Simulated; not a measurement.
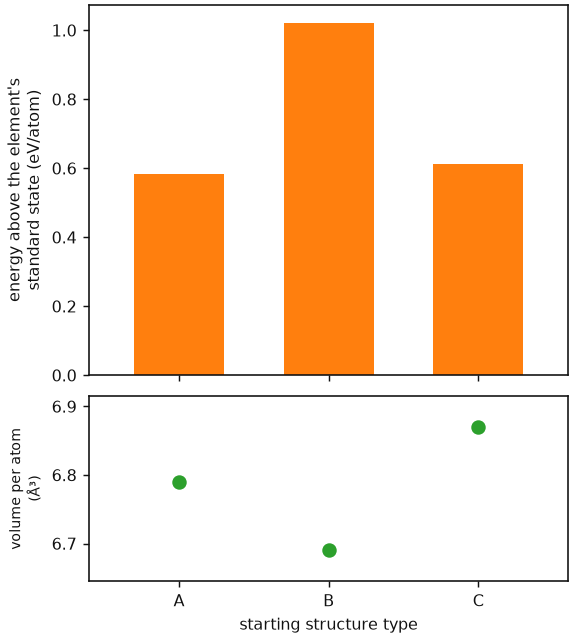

The plot gives the computed energy above the element's standard state of each starting structure type, with the volume per atom below, for B. The labels are replaced by letters. In alphabetical order the cases are: Bi type; C type; Hg type.

Computed with an electronic-structure code: a formula put on the sites of a structure type, uncorrected energy per atom over the elements' standard states (H N O F Cl as gases), plane-wave PAW DFT, cell and atoms relaxed at 0 K and 0 GPa, spin start parallel or as listed, metals to 4 meV/atom. Level: PBE, no spin polarisation.

| setting | value |
| --- | --- |
| wave cutoff | 420 eV |

The names give the starting types; a cell can relax into another structure.

Which letter stands for which starting structure type?

A: C type (0.582 eV/atom); B: Hg type (1.022 eV/atom); C: Bi type (0.611 eV/atom).

Run times: 3 timed runs behind this (PBE cell relaxation; inputs of 2 to 3 atoms) needed 14 to 96 s of wall time each, on one thread (processor not recorded). The program was a development build.
